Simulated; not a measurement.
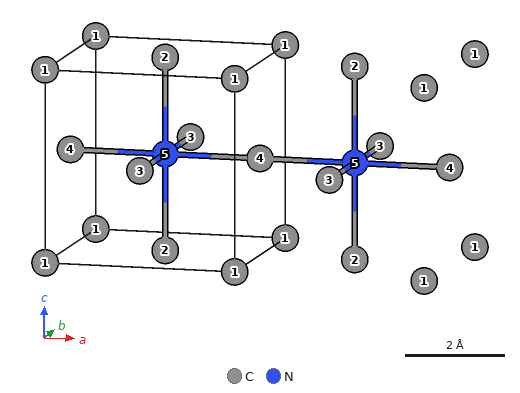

Starting structure of solid C₄N (a generated structure, set up in Pm-3m) (coarse preliminary run). The picture is a ball-and-stick view of the cell of the calculation, repeated 2 × 1 × 1 with one cell outlined, seen slightly off an axis.

Computed with DFT PBE, scalar-relativistic, plane waves, PAW.

The input:
```yaml
crystal:
  lattice:
    - [3.96888008, 0.0, 0.0]
    - [0.0, 3.96888008, 0.0]
    - [0.0, 0.0, 3.96888008]
  atoms:
    - { symbol: C, position: [0.0, 0.0, 0.0] }
    - { symbol: C, position: [0.5, 0.5, 0.0] }
    - { symbol: C, position: [0.5, 0.0, 0.5] }
    - { symbol: C, position: [0.0, 0.5, 0.5] }
    - { symbol: "N", position: [0.5, 0.5, 0.5] }
basis:
  ecutwfc: 420
kpoints:
  mp_grid: { grid: [4, 4, 4] }
hamiltonian:
  xc: pbe
scf:
  occupations: { method: gaussian, width: 0.1 }
  lower_state_search: "off"
output:
  forces: true
  stress: true
  eigenvalues: true
relax:
  adjacent_minimum: "off"
  f_tol: 0.04
  max_steps: 70
  cell: { stress_tol: 0.4 }
```

Launched with:
```bash
dft run input.yaml --threads 1 --pin off --max-ram 2560MiB --backend cpu --events-out ev --progress --plain --runs-dir out
```

### What does the optimiser find from here?

No atom moves by more than 0.005 Å relative to the cell. The drawn cell changes as follows: a = b = c 3.969 → 3.331 Å (−16.1 %); the volume changes by −40.9 %. Among the contacts that change: C2–N5 1.984 → 1.666 Å. The space group stays Pm-3m (No. 221). After 4 accepted moves (5 points after the start) the energy has fallen by 705 meV per atom. All forces vanish by symmetry, so only the cell relaxes. Pressure: −27.46 GPa at the start and −0.38 GPa at the end. The SCF was repeated once at an unchanged geometry on a basis and grid sized afresh for the cell, which shifted the energy by 3.1 meV per atom at most.

Final geometry:

```
CELL_PARAMETERS angstrom
3.33130 0.00000 0.00000
0.00000 3.33130 0.00000
0.00000 0.00000 3.33130
ATOMIC_POSITIONS crystal
C 0.00000 0.00000 0.00000
C 0.50000 0.50000 0.00000
C 0.50000 0.00000 0.50000
C 0.00000 0.50000 0.50000
N 0.50000 0.50000 0.50000
```

The end point in the same view:

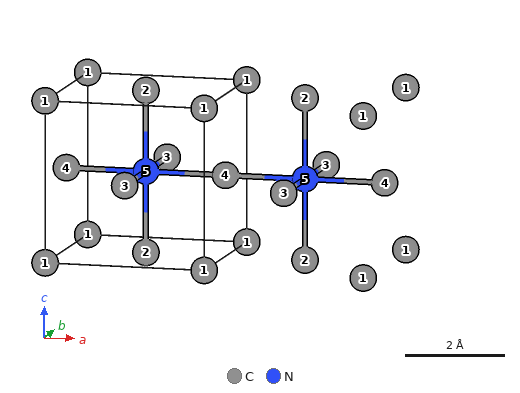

Limits of the set-up: the k-point mesh may be coarse for a cell with partly filled bands.

Time and hardware: the PBE cell relaxation behind this (5 atoms in its input) needed 3.7 s of wall time on one thread of Intel Xeon Platinum 8488C (Sapphire Rapids), with a peak memory of 0.35 GiB. The host was shared with other jobs. The program was a development build.
